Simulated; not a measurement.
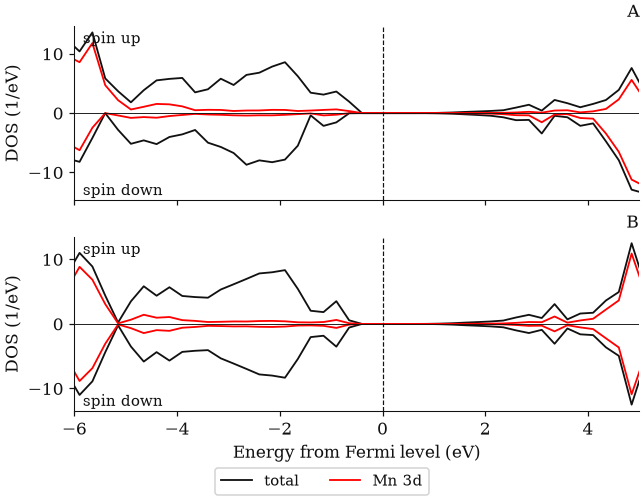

Spin-resolved densities of states of Mn$_{2}$SnO$_{4}$, space group Fddd (No. 70), 14 atoms in the cell, a structure borrowed from another compound, in two magnetic states on the same cell (spin down negative; each from its own Fermi level). Computed with an electronic-structure code: DFT with PBE, PAW plane waves, Ueff = 5.98 eV on Mn d, spin-polarised, 4×4×4 k mesh, 420 eV cutoff, cold smearing of 0.021 eV.

**Which panel is which state: ferrimagnetic and antiferromagnetic?**

A is ferrimagnetic (net moment 10.0 μB, local moments 19.8 μB in all, gap 1.33 eV); B is antiferromagnetic (net moment 0.0 μB, local moments 19.7 μB in all, gap 1.41 eV). Unequal spin channels mark a net moment; equal ones mean that moments cancel or are absent.

**Which of these states is lowest in energy?**

The two lowest lie within 6 meV an atom, the antiferromagnetic one lower, which is too close to call at this level.

The structure was built from a prototype or by substitution, so it need not be a known phase. The atoms aren't at rest in this cell (largest force 8.7 eV/Å), so the relaxed material can differ.

Run times: of two timed runs behind this (inputs of 14 atoms), the shorter took 2.3 min of wall time and the longer 4.2 min, on 2 threads (processor not recorded). The program was a development build.
